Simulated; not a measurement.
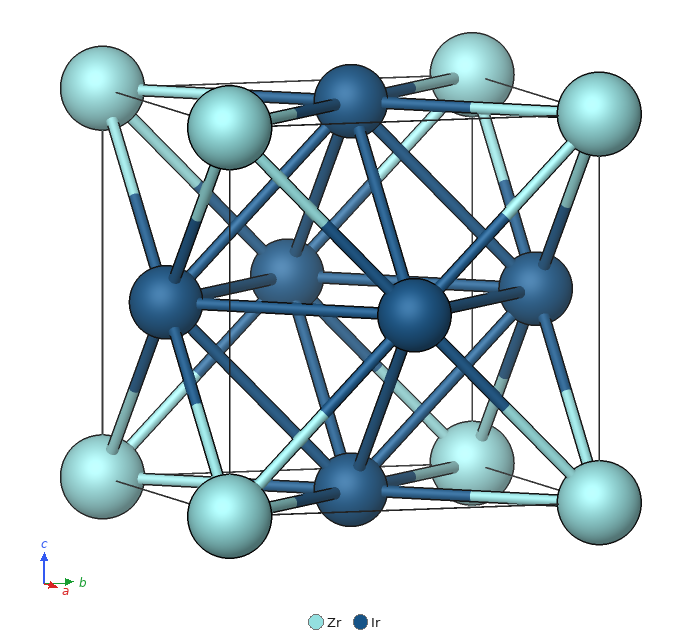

Drawn in the ball-and-stick manner and seen slightly off an axis. One simulation cell is framed, with atoms on its boundary repeated.

```
CELL_PARAMETERS angstrom
4.02726 0.00000 0.00000
0.00000 4.02726 0.00000
0.00000 0.00000 4.02726
ATOMIC_POSITIONS crystal
Zr 0.00000 0.00000 0.00000
Ir 0.00000 0.50000 0.50000
Ir 0.50000 0.00000 0.50000
Ir 0.50000 0.50000 0.00000
```

Electronic-structure method: DFT, PAW plane waves, PBE. Parameters: an energy cutoff of 420 eV, an 8×8×8 sampling of the Brillouin zone, Fermi-Dirac smearing of 0.1 eV, no spin polarisation.

How charged are the atoms, by the Bader scheme?

Zr +1.77 e; Ir -0.59 e.

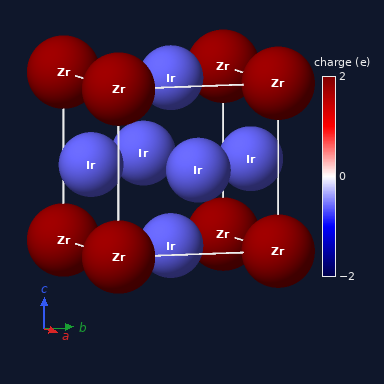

The atoms coloured by those charges.

The structure is a generated cell, made by putting these elements into a known structure type (the compound may or may not exist in this form); no relaxation was done. The program was used for an electronic-structure calculation on it.

At this level of theory the cell isn't at rest (stretched, at -9 GPa), so its distances can differ from those at equilibrium, the more so the softer the solid.

The run behind this (4 atoms in its input) took 36 s of wall time on one thread (processor not recorded). The program was a development build.
